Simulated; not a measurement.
Consider ZnF2.

The calculation's input:

```
crystal:
  lattice:
    - [4.7973208115, 0.0, 0.0]
    - [0.0, 4.7958448215, 0.0]
    - [0.0, 0.0, 3.1784817132]
  atoms:
    - { symbol: Zn, position: [0.0, 0.0, 0.0] }
    - { symbol: Zn, position: [0.5, 0.5, 0.5] }
    - { symbol: F, position: [0.3040292086, 0.3043444003, 0.0] }
    - { symbol: F, position: [0.1959707914, 0.8043444003, 0.5] }
    - { symbol: F, position: [0.6959707914, 0.6956555997, 0.0] }
    - { symbol: F, position: [0.8040292086, 0.1956555997, 0.5] }
basis:
  ecutwfc: 420
kpoints:
  mp_grid: { grid: [6, 6, 8] }
hamiltonian:
  xc: pbe
scf:
  occupations: { method: gaussian, width: 0.02 }
output:
  forces: true
  stress: true
  eigenvalues: true
  write_density: true
  write_potential: true
  elf: true
  volumetric_format: npy
relax:
  adjacent_minimum: "off"
  f_tol: 0.005
  max_steps: 80
  cell: { stress_tol: 0.05 }
```

Launched as:

```sh
dft run input.yaml --threads 2 --pin off --max-ram 5120MiB --backend cpu --events-out ev --progress --plain --runs-dir out
```

Below, planes, directions and counts refer to the conventional cell (a = 4.80 Å, b = 4.80 Å, c = 3.18 Å, α = 90.00°, β = 90.00°, γ = 90.00°).

The fields are those of the relaxed geometry.

Space group P4₂/mnm; a generated structure, not necessarily the stable one.

Method: DFT PBE, scalar-relativistic, plane waves, PAW.

> What will maps of the valence pseudo-density and electron localisation function show?

Zn–F (2.07 Å): the density is about 0.41 e/Å³ at the midpoint; the ELF peaks at about 0.80 in the valence shell of F, 0.6 Å from its nucleus, and drops to about 0.10 between the two atoms; no shared electron pair shows on this line.

> Does the calculation give a band gap?

It is gapped, with a Kohn–Sham gap of 3.5 eV at the computed k-points, an upper bound to the gap of this method.

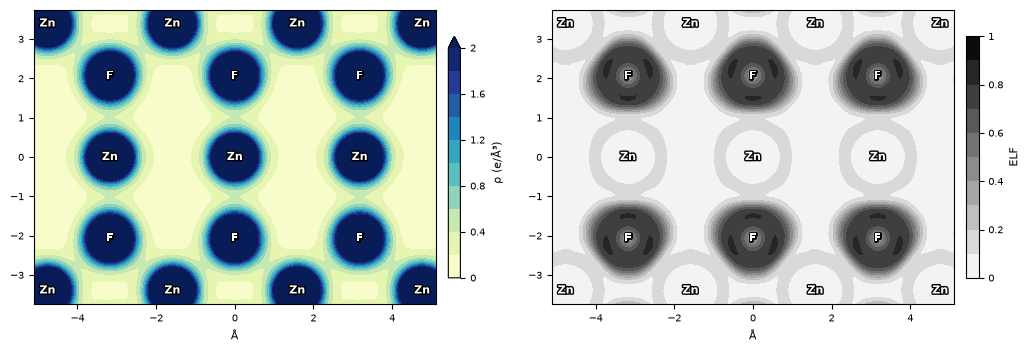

Computed valence pseudo-density and electron localisation function on the (11̄0) plane of the conventional cell, in this order. 

In a PAW calculation such maps are meaningful between the atoms, not at the nuclei.

Time and hardware: the PBE cell relaxation behind this (6 atoms in its input) took 21 s on 2 threads of Arm Neoverse V2, with a peak memory of 0.45 GiB. The host was shared, so the time is rough. The program was a development build.
